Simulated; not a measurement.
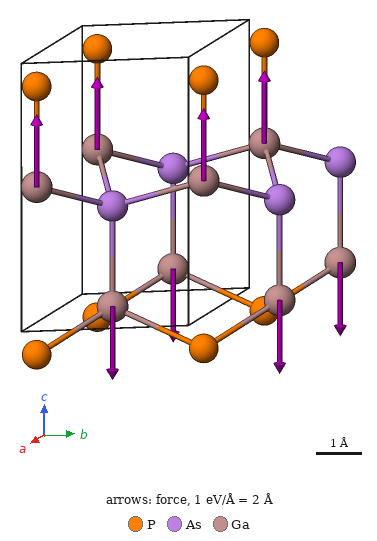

Starting geometry of solid Ga$_{2}$AsP (a generated structure, set up in P3m1) with the computed forces as purple arrows. Style: ball-and-stick. Shown: the cell of the calculation, repeated 2 × 2 × 1 with one cell outlined, slightly off an axis.

Computed with DFT, PBE, plane waves, PAW. Settings: plane-wave cutoff 420 eV; k-point mesh 12 × 12 × 4; occupations fermi dirac; smearing width 0.02 eV; no spin polarisation; cell and atoms relaxed; force threshold 0.005 eV/Å.

### Is this structure relaxed? If not, where do the atoms go?

It isn't relaxed: the largest force vector, on Ga atoms, is 0.85 eV/Å. The atoms end up moving mostly along the starting forces (cosine between the two patterns 0.99). The largest move relative to the cell is that of a Ga atom, 0.055 Å along +c. By element the largest moves are Ga 0.055 Å, As 0.007 Å. P stays in place. The volume changes by +16.2 %, with a = b 3.782 → 3.964 Å (+4.8 %), c 6.177 → 6.535 Å (+5.8 %). Among the contacts that change: As–Ga 2.316 → 2.490 Å, As–Ga 2.316 → 2.452 Å, Ga–P 2.316 → 2.415 Å. The space group stays P3m1 (No. 156). After 5 accepted moves (7 points after the start) the energy has fallen by 133 meV per atom. The largest force component goes from 0.85 to 0.0015 eV/Å. Pressure: 14.68 GPa at the start and 0.00 GPa at the end. The SCF was repeated twice at an unchanged geometry on a basis and grid sized afresh for the cell, which shifted the energy by 1.2 meV per atom at most.

The PBE relaxation behind this (4 atoms in its input) took 96 s (wall time) on 2 threads of Arm Neoverse N1. Launch command: `dft run input.yaml --threads 2 --pin off --max-ram 2211MiB --backend cpu --events-out ev --progress --plain --runs-dir out`. The host was shared, and the program was a development build.
